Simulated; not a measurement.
# Si: geometry relaxation (part 2 of 2)

Si (defect cell, 17 atoms in the cell); DFT LDA, scalar-relativistic, plane waves, PAW, PAW set soft_1, no spin polarisation; cutoff 420 eV, 2×2×2 k-mesh, Gaussian smearing of 0.05 eV. It belongs to a series of runs on one base structure; here: end point B relaxed.

Geometry of the input (Å; fractional positions):
```
0.0000  5.4300  5.4300
5.4300  0.0000  5.4300
5.4300  5.4300  0.0000
Si 0.0000  0.0000  0.0000
Si 0.1250  0.1250  0.1250
Si -0.0000  0.0000  0.5000
Si 0.1250  0.1250  0.6250
Si -0.0000  0.5000  0.0000
Si 0.1250  0.6250  0.1250
Si -0.0000  0.5000  0.5000
Si 0.1250  0.6250  0.6250
Si 0.5000  -0.0000  0.0000
Si 0.6250  0.1250  0.1250
Si 0.5000  0.0000  0.5000
Si 0.6250  0.1250  0.6250
Si 0.5000  0.5000  0.0000
Si 0.6250  0.6250  0.1250
Si 0.5000  0.5000  0.5000
Si 0.6250  0.6250  0.6250
Si 0.8098  0.8054  0.3153
```

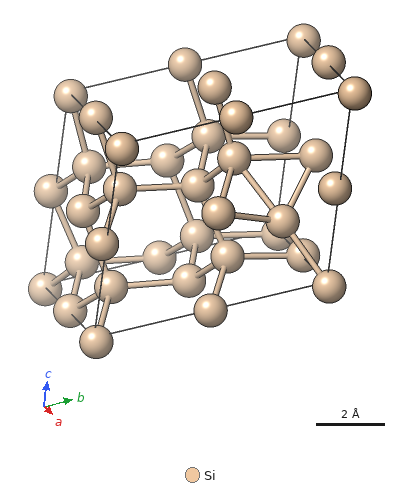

The geometry at step 3 of the log (ball-and-stick view of the cell of the calculation, seen slightly off an axis).

Output, continued:
```
--- Forces (eV/Å), atoms counted from 1 ---
  atom   1  Si    -0.00353972    -0.00264093     0.02199641
  atom   2  Si    -0.00483612    -0.00392532     0.00417184
  atom   3  Si    -0.00036943    -0.00152027     0.00234048
  atom   4  Si     0.00336774     0.00253478     0.00284647
  atom   5  Si    -0.00172048     0.00453599     0.00298969
  atom   6  Si     0.01393591    -0.01550637    -0.01727559
  atom   7  Si    -0.00900904     0.02438823    -0.00779841
  atom   8  Si    -0.00321763     0.00315581    -0.00444619
  atom   9  Si     0.00460257    -0.00191993     0.00366379
  atom  10  Si    -0.01706335     0.01391195    -0.01884734
  atom  11  Si     0.02182055    -0.00552340    -0.00590715
  atom  12  Si     0.00336388    -0.00308687    -0.00499972
  atom  13  Si     0.01829540     0.01882035     0.01914243
  atom  14  Si    -0.01015390    -0.01194841    -0.00886987
  atom  15  Si     0.00296111     0.00382094    -0.00178884
  atom  16  Si    -0.01347719    -0.01420029     0.01039407
  atom  17  Si    -0.00495391    -0.01090158     0.00240805
  max |Σ_I F_I| component: 2.01e-5 eV/Å
--- Band table (eV; the first three rows and the last of 8) ---
  k-point 0: bands = ["-5.9957", "-3.6838", "-3.4048", "-3.4045", "-3.1580", "-2.3173", "-1.5451", "-1.5449", "-1.5106", "-1.3950", "-1.3948", "-1.0801", "-0.5742", "-0.4580", "-0.4578", "2.9045", "2.9589", "2.9591", "3.6724", "3.6725", "3.8093", "4.7201", "4.7202", "4.7401", "5.1716", "5.1931", "5.1936", "5.2791", "5.2794", "5.5180", "5.5537", "6.3031", "6.3034", "6.4899", "6.9244", "6.9249", "7.1761", "7.1765", "7.7329", "7.7722", "7.7724", "7.8058", "8.1228", "8.1236", "8.9402", "9.0226", "9.3949", "9.4315", "9.4316", "9.5279", "9.5279"]
  k-point 1: bands = ["-5.5281", "-4.7683", "-3.4041", "-3.2140", "-2.9562", "-2.7915", "-2.7478", "-2.6899", "-0.5921", "-0.4331", "-0.0580", "0.0158", "0.1263", "0.1877", "1.2709", "2.2144", "2.2465", "2.5384", "2.5800", "2.9264", "2.9574", "2.9818", "3.9187", "3.9674", "4.1168", "4.2137", "4.3164", "4.3706", "5.5006", "5.5545", "5.6160", "5.6378", "6.0836", "6.6539", "7.2044", "7.5724", "7.8760", "8.0222", "8.2606", "8.3151", "9.4313", "9.4391", "9.6442", "9.6478", "9.6929", "10.2966", "10.4784", "10.5161", "10.5598", "10.9689", "11.1698"]
  k-point 2: bands = ["-5.5281", "-4.7684", "-3.4041", "-3.2140", "-2.9564", "-2.7912", "-2.7479", "-2.6898", "-0.5902", "-0.4349", "-0.0582", "0.0156", "0.1268", "0.1878", "1.2708", "2.2139", "2.2463", "2.5384", "2.5800", "2.9260", "2.9578", "2.9819", "3.9190", "3.9674", "4.1167", "4.2136", "4.3164", "4.3706", "5.5009", "5.5559", "5.6157", "5.6369", "6.0835", "6.6548", "7.2037", "7.5725", "7.8757", "8.0222", "8.2608", "8.3151", "9.4317", "9.4400", "9.6432", "9.6492", "9.6910", "10.2974", "10.4784", "10.5154", "10.5595", "10.9688", "11.1698"]
  k-point 7: bands = ["-5.6038", "-4.6450", "-3.1845", "-3.1840", "-3.1404", "-2.7694", "-2.7219", "-2.7217", "-1.3313", "-0.1679", "-0.0132", "-0.0127", "0.1199", "0.1202", "2.1079", "2.2547", "2.5878", "2.7612", "2.7616", "2.7778", "2.8800", "2.8804", "3.3416", "3.3418", "4.2470", "4.2473", "4.4152", "4.5274", "5.5080", "5.5549", "5.5556", "5.7269", "5.7270", "6.9291", "7.4023", "7.4034", "8.1088", "8.1091", "8.1663", "8.3485", "8.5828", "8.5834", "8.8003", "10.0116", "10.0117", "10.4166", "10.7588", "10.7590", "10.9947", "10.9949", "11.3438"]
--- Relaxed structure (5 steps of the walk, 5 accepted, 0 SCFs on fresh bases) ---
  F+E_penalty+E_count = -10342.97507841 eV   max|allowed force component| = 2.439e-2 eV/Å
  atoms:
    - { symbol: Si, position: [0.01083914149508183, 0.010677558887263915, -0.02633686073147629] }
    - { symbol: Si, position: [0.1274367658977193, 0.12714806121595262, 0.11274686922024235] }
    - { symbol: Si, position: [-0.018958190348612024, -0.019228841019992903, 0.4814547503493762] }
    - { symbol: Si, position: [0.10710996196540545, 0.10688048313677156, 0.6073482534071393] }
    - { symbol: Si, position: [0.008826499452407294, 0.49929529496941516, -2.877493579123147e-5] }
    - { symbol: Si, position: [0.14475933379497333, 0.6172258125490881, 0.11766260736127787] }
    - { symbol: Si, position: [0.010995694170812531, 0.4731625655679374, 0.5112289561051315] }
    - { symbol: Si, position: [0.1275184440686144, 0.6121110771743321, 0.6278481355691337] }
    - { symbol: Si, position: [0.4995974854595917, 0.008526941993866805, -9.66927317830324e-6] }
    - { symbol: Si, position: [0.6174699947299018, 0.1445332686694333, 0.11769572080174145] }
    - { symbol: Si, position: [0.4733901388886791, 0.01077547644516505, 0.5111575194501058] }
    - { symbol: Si, position: [0.6123654023911571, 0.12722743958751875, 0.6278450377521058] }
    - { symbol: Si, position: [0.5135445371921525, 0.5133296103857243, 0.0138399733433765] }
    - { symbol: Si, position: [0.6387037005264544, 0.6383877255352048, 0.13904013267291404] }
    - { symbol: Si, position: [0.4996250493942538, 0.4993455305260557, 0.5091518757776501] }
    - { symbol: Si, position: [0.6174165960485668, 0.6171953266315998, 0.6450357786076835] }
    - { symbol: Si, position: [0.8191743648728418, 0.8187855877446635, 0.3196498545225688] }
```

Trajectory as extended XYZ (Å, eV, eV/Å), 5 frames, from step=1 to step=5:
```
17
Lattice="0.0000 5.4300 5.4300 5.4300 0.0000 5.4300 5.4300 5.4300 0.0000" Properties=species:S:1:pos:R:3:forces:R:3 step=1 energy=-10342.08917
Si    0.0000    0.0000    0.0000   -0.1493  -0.1845   1.6733
Si    1.3575    1.3575    1.3575    0.1185   0.1190   0.0058
Si    2.7150    2.7150    0.0000   -0.1382  -0.1379  -0.1400
Si    4.0725    4.0725    1.3575   -0.2901  -0.2820  -0.3016
Si    2.7150    0.0000    2.7150   -0.0406  -0.1240  -0.1254
Si    4.0725    1.3575    4.0725   -2.0046   0.2207   0.3342
Si    5.4300    2.7150    2.7150   -0.3115   2.2484  -0.2638
Si    6.7875    4.0725    4.0725    0.1278   0.0236   0.1279
Si    0.0000    2.7150    2.7150   -0.1213  -0.0322  -0.1222
Si    1.3575    4.0725    4.0725    0.1889  -1.7603   0.2506
Si    2.7150    5.4300    2.7150    1.9716  -0.2695  -0.1869
Si    4.0725    6.7875    4.0725    0.0150   0.1245   0.1241
Si    2.7150    2.7150    5.4300    0.3096   0.3208   0.2969
Si    4.0725    4.0725    6.7875    0.1453   0.1452   0.1467
Si    5.4300    5.4300    5.4300   -0.1274  -0.1269  -0.0527
Si    6.7875    6.7875    6.7875    0.3897   0.3376  -2.3561
Si    6.0854    6.1095    8.7705   -0.0833  -0.6222   0.5893
17
Lattice="0.0000 5.4300 5.4300 5.4300 0.0000 5.4300 5.4300 5.4300 0.0000" Properties=species:S:1:pos:R:3:forces:R:3 step=2 energy=-10342.73848
Si   -0.0160   -0.0179    0.0523   -0.1502  -0.1654   0.7366
Si    1.3532    1.3546    1.3652   -0.0119  -0.0128  -0.0538
Si    2.6643    2.6649   -0.0514   -0.1148  -0.1123  -0.1170
Si    4.0089    4.0096    1.2933   -0.0135  -0.0181  -0.0081
Si    2.7010    0.0047    2.7166    0.0435   0.0082   0.0111
Si    4.0147    1.3714    4.0920   -0.9236   0.2042   0.2340
Si    5.4138    2.7718    2.7010   -0.2289   0.9964  -0.2046
Si    6.7862    4.0846    4.0693   -0.0128  -0.0520  -0.0120
Si    0.0044    2.7031    2.7177    0.0104   0.0448   0.0121
Si    1.3733    4.0168    4.0915    0.1807  -0.8051   0.1944
Si    2.7694    5.4120    2.7012    0.8745  -0.2085  -0.1692
Si    4.0824    6.7863    4.0680   -0.0529  -0.0137  -0.0120
Si    2.7829    2.7837    5.4966    0.0108   0.0056   0.0174
Si    4.1270    4.1278    6.8410    0.1279   0.1312   0.1229
Si    5.4318    5.4333    5.4129    0.0073   0.0061   0.0422
Si    6.8045    6.8021    6.7262    0.2700   0.2537  -1.0827
Si    6.0836    6.1009    8.7771   -0.0167  -0.2624   0.2887
17
Lattice="0.0000 5.4300 5.4300 5.4300 0.0000 5.4300 5.4300 5.4300 0.0000" Properties=species:S:1:pos:R:3:forces:R:3 step=3 energy=-10342.96598
Si   -0.0699   -0.0742    0.1059   -0.0321  -0.0140  -0.0098
Si    1.3133    1.3144    1.3773   -0.0111  -0.0130  -0.0606
Si    2.5491    2.5505   -0.1682   -0.1224  -0.1242  -0.1201
Si    3.8979    3.9018    1.1767    0.1432   0.1321   0.1598
Si    2.7041    0.0380    2.7505    0.0281   0.0178   0.0198
Si    3.9717    1.4153    4.1393    0.1013   0.0386  -0.0043
Si    5.3501    2.8336    2.6435   -0.0117  -0.0611  -0.0450
Si    6.7437    4.0964    4.0273   -0.0193  -0.0632  -0.0169
Si    0.0371    2.7057    2.7507    0.0151   0.0276   0.0167
Si    1.4164    3.9766    4.1353    0.0250   0.0787   0.0051
Si    2.8282    5.3493    2.6466   -0.0341  -0.0024  -0.0516
Si    4.0945    6.7443    4.0269   -0.0623  -0.0164  -0.0129
Si    2.8645    2.8684    5.5760   -0.1166  -0.1267  -0.1067
Si    4.2119    4.2133    6.9255    0.0880   0.0860   0.0900
Si    5.4660    5.4671    5.4171    0.0245   0.0233   0.0281
Si    6.8533    6.8479    6.6809    0.0044   0.0297   0.1410
Si    6.1536    6.1613    8.8591   -0.0199  -0.0125  -0.0326
17
Lattice="0.0000 5.4300 5.4300 5.4300 0.0000 5.4300 5.4300 5.4300 0.0000" Properties=species:S:1:pos:R:3:forces:R:3 step=4 energy=-10342.97370
Si   -0.0855   -0.0857    0.1123    0.0125   0.0181   0.0433
Si    1.3026    1.3034    1.3820   -0.0193  -0.0189  -0.0126
Si    2.5106    2.5119   -0.2058   -0.0127  -0.0105  -0.0141
Si    3.8770    3.8800    1.1580    0.0171   0.0058   0.0276
Si    2.7096    0.0464    2.7595    0.0063   0.0281   0.0287
Si    3.9868    1.4268    4.1420    0.0275  -0.0326  -0.0457
Si    5.3411    2.8313    2.6261    0.0146   0.0466   0.0124
Si    6.7318    4.0991    4.0156   -0.0241  -0.0181  -0.0245
Si    0.0451    2.7105    2.7591    0.0258   0.0034   0.0252
Si    1.4252    3.9885    4.1404   -0.0340   0.0281  -0.0428
Si    2.8297    5.3423    2.6276    0.0416   0.0203   0.0112
Si    4.0979    6.7331    4.0160   -0.0148  -0.0226  -0.0219
Si    2.8686    2.8716    5.5799   -0.0025  -0.0112   0.0123
Si    4.2268    4.2281    6.9400   -0.0093  -0.0076  -0.0126
Si    5.4761    5.4770    5.4228    0.0312   0.0314   0.0124
Si    6.8584    6.8585    6.7000   -0.0381  -0.0353   0.0198
Si    6.1837    6.1866    8.8952   -0.0219  -0.0251  -0.0186
17
Lattice="0.0000 5.4300 5.4300 5.4300 0.0000 5.4300 5.4300 5.4300 0.0000" Properties=species:S:1:pos:R:3:forces:R:3 step=5 energy=-10342.97508
Si   -0.0850   -0.0842    0.1168   -0.0035  -0.0026   0.0220
Si    1.3026    1.3042    1.3824   -0.0048  -0.0039   0.0042
Si    2.5099    2.5114   -0.2074   -0.0004  -0.0015   0.0023
Si    3.8783    3.8795    1.1620    0.0034   0.0025   0.0028
Si    2.7110    0.0478    2.7591   -0.0017   0.0045   0.0030
Si    3.9904    1.4250    4.1376    0.0139  -0.0155  -0.0173
Si    5.3452    2.8357    2.6290   -0.0090   0.0244  -0.0078
Si    6.7330    4.1016    4.0162   -0.0032   0.0032  -0.0044
Si    0.0462    2.7128    2.7591    0.0046  -0.0019   0.0037
Si    1.4239    3.9920    4.1377   -0.0171   0.0139  -0.0188
Si    2.8341    5.3461    2.6290    0.0218  -0.0055  -0.0059
Si    4.1000    6.7343    4.0160    0.0034  -0.0031  -0.0050
Si    2.8625    2.8637    5.5759    0.0183   0.0188   0.0191
Si    4.2214    4.2231    6.9346   -0.0102  -0.0119  -0.0089
Si    5.4761    5.4777    5.4244    0.0030   0.0038  -0.0018
Si    6.8539    6.8551    6.7039   -0.0135  -0.0142   0.0104
Si    6.1817    6.1838    8.8941   -0.0050  -0.0109   0.0024
```

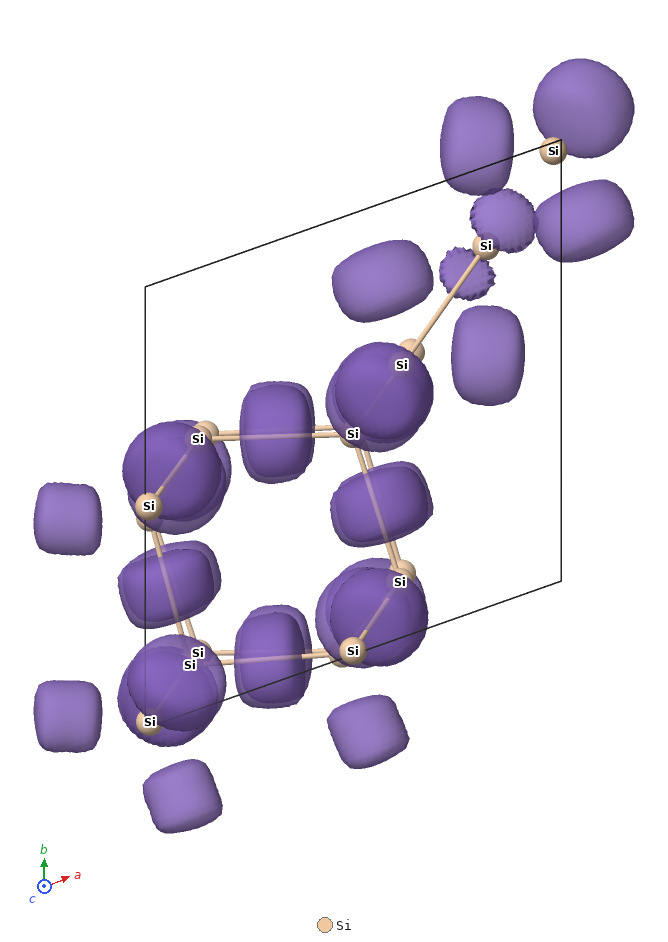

Isosurface of the electron localisation function at 0.75 (purple), seen along the c axis. Core shells and regions of very low density are left out. Sticks mark near contacts. The outline is the calculation cell. Values along some short contacts: Si–Si (2.32 Å): the ELF peaks at about 0.95 between the atoms, which marks a covalent bond. Si–Si (2.37 Å): the ELF peaks at about 0.95 between the atoms, as expected for localised, shared-pair bonding. The plotted fields are those of the smooth pseudo-waves, so they aren't physical inside the PAW spheres.

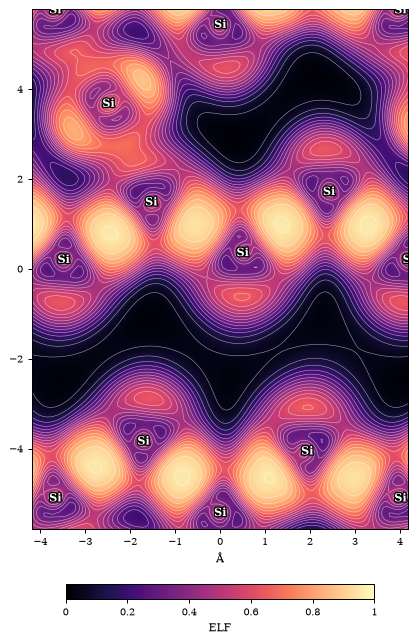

Electron localisation function on the (011̄) plane of the calculation cell. The section cuts through Si sites.

Summary:

- outcome: converged
- electrons treated: 68
- free energy: −10342.9751 eV
- Fermi energy: 6.911 eV
- final volume: 320.21 Å³
- largest force (length of the vector) at the end: 0.032 eV/Å
- hardware: 1 thread of Arm Neoverse V2, 24 GiB of memory available, shared host
- wall time: 31 s
- peak memory: 0.46 GiB

The program warns: the PAW datasets were made with another functional. The k-point mesh may be coarse for a cell of this size, so the results may not be converged.
